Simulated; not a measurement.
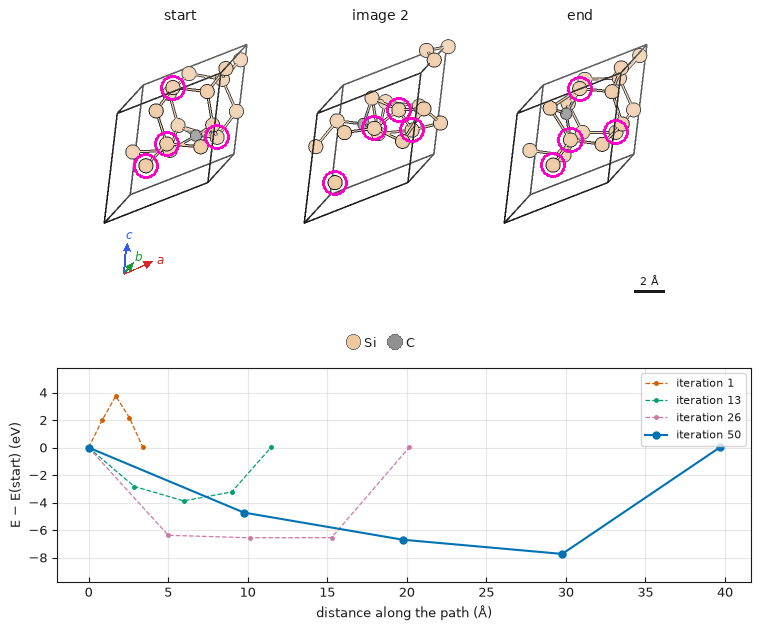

A nudged-elastic-band calculation for Si with an interstitial C (17 atoms in the cell). Images are numbered from 0 (start) to 4 (end). The plot follows the band through its iterations. Style: ball-and-stick. Shown: the reduced simulation cell (origin moved), slightly off an axis. The atoms that move most are ringed. Lengths and directions refer to the drawn axes. Bonds to atoms that aren't drawn are left out.

Method: DFT PBE, scalar-relativistic, plane waves, PAW. Run with plane-wave cutoff 420 eV; k-point mesh 1 × 1 × 1; Gaussian smearing 0.05 eV; spin collinear; 3 movable images; climbing image; force threshold 0.05 eV/Å; iteration limit 50.

Did the band converge, and can the barrier be trusted?

The result isn't final. The band hadn't converged when the run stopped after 50 iterations. The largest force component is 0.96 eV/Å at the start and 1.01 eV/Å at the end; unless such forces sit on atoms held in place, that end is no minimum, and the barrier measured from it can be far off. A single k-point is too coarse for this cell, so the energies are unreliable. The first iteration put the highest image at 3.74 eV. Relative to the start the highest point is image 4 at +0.01 eV and the end lies at +0.01 eV, but the profile dips to −7.73 eV at image 3 on the way, so there may be an intermediate minimum, or an end is no minimum.

Limits of the set-up: the periodic images lie only 7.7 Å apart, so the values are limited by the cell's size.

The run took 85 s on 2 threads of AMD EPYC 9R45 96-Core Processor (Zen 5), with other jobs on the host, peak memory 0.75 GiB.

PAW datasets: the set soft_1.
